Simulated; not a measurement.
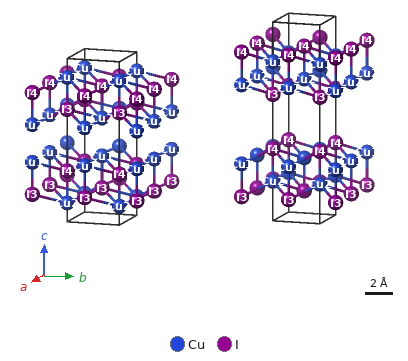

Two geometries of solid CuI (built on the HgF-139 type type), drawn at one scale. One is the start of a relaxation, the other its converged end. A ball-and-stick model of the conventional cell (2 times the calculation's cell), seen slightly off an axis. Lengths and directions refer to the drawn axes.

Computed with an electronic-structure code, DFT, PBEsol, plane waves, PAW. Set-up: plane-wave cutoff 420 eV; k-point mesh 8 × 8 × 8; occupations fermi dirac; smearing width 0.03 eV; no spin polarisation; cell and atoms relaxed; force threshold 0.01 eV/Å; at most 120 steps.

> Which one is relaxed?

The right one is the relaxed one. The largest moves relative to the cell, 1.28 Å, are those of Cu1 and Cu2. Cu1 goes along −c. By element the largest moves are Cu 1.28 Å, I 0.80 Å. Cell: a = b 4.182 → 3.764 Å (−10.0 %), c 12.624 → 15.369 Å (+21.7 %). Volume −1.4 %. Near-neighbour distances that change, for instance: I3–I4 3.344 → 4.392 Å, Cu1–I4 3.096 → 2.828 Å, Cu1–I3 2.479 → 2.539 Å. Among the angles between lasting bonds that change: I3–Cu2–I4 72.8° → 109.8°, Cu1–I3–Cu2 107.2° → 70.2°, I3–Cu2–I3 145.5° → 140.5°. The space group stays I4/mmm (No. 139). After 18 accepted moves (21 points after the start) the energy has fallen by 621 meV per atom. The largest force component goes from 2.9 to 0.00028 eV/Å. The pressure goes from 0.16 to 0.00 GPa. The line search rejected the trial step at point 18 of the run, counted from 0. The SCF was repeated twice at an unchanged geometry on a basis and grid sized afresh for the cell, which shifted the energy by 2.7 meV per atom at most.

Limits of the set-up: without a dispersion correction the spacing of layers or molecules that only dispersion holds together is unreliable.

Timing: the PBEsol relaxation behind this (4 atoms in its input) needed 5.5 min of wall time on 2 threads of Intel Xeon at 2.5 GHz (Skylake/Cascade Lake), with a peak memory of 0.58 GiB. Launch command: `dft run input.yaml --threads 2 --pin off --max-ram 2211MiB --backend cpu --events-out ev --progress --plain --runs-dir out`. The host was shared with other jobs. The program was a development build.
